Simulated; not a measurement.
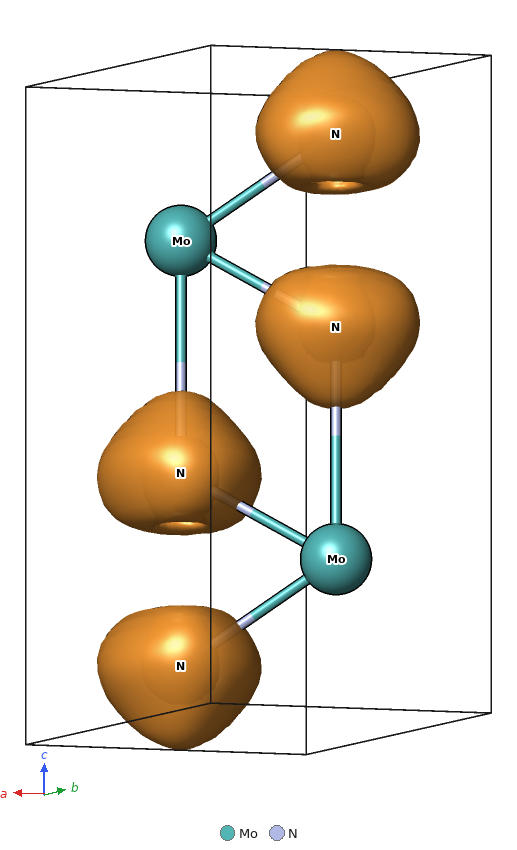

MoN2. Isosurface of the ELF at 0.7 (orange), seen at an oblique angle. Core shells and regions of very low density are left out. Sticks mark near contacts.

Space group P6₃/mmc; a generated structure, not necessarily the stable one; computed pressure about 20 GPa in this cell; computed without spin polarisation.

Level of theory: DFT r2SCAN, scalar-relativistic, plane waves, PAW.

In a PAW calculation such maps are meaningful between the atoms, not at the nuclei.

**Identify the bonds, lone pairs and shells in this picture.**

The ELF exceeds this value in four regions wrapped around N (the valence shell of each), counted in one cell of 6 atoms. Any copies at cell faces, edges or corners count once. Profiles from the grid: Mo–N (2.03 Å): the ELF peaks at about 0.80 in the valence shell of N, 0.6 Å from its nucleus, and drops to about 0.30 between the two atoms.

**Does the calculation make it a metal, or give it a gap?**

It has no gap at the Fermi level in this calculation; for some compounds with open d or f shells that is a failure of the functional, or of the magnetic order tried, and not a property.

Time and hardware: the r2SCAN cell relaxation behind this (6 atoms in its input) took 82 s on 2 threads of Arm Neoverse V1, with a peak memory of 0.6 GiB. The command was `dft run input.yaml --threads 2 --pin off --max-ram 5120MiB --backend cpu --events-out ev --progress --plain --runs-dir out`. The host was shared with other jobs. The program was a development build.
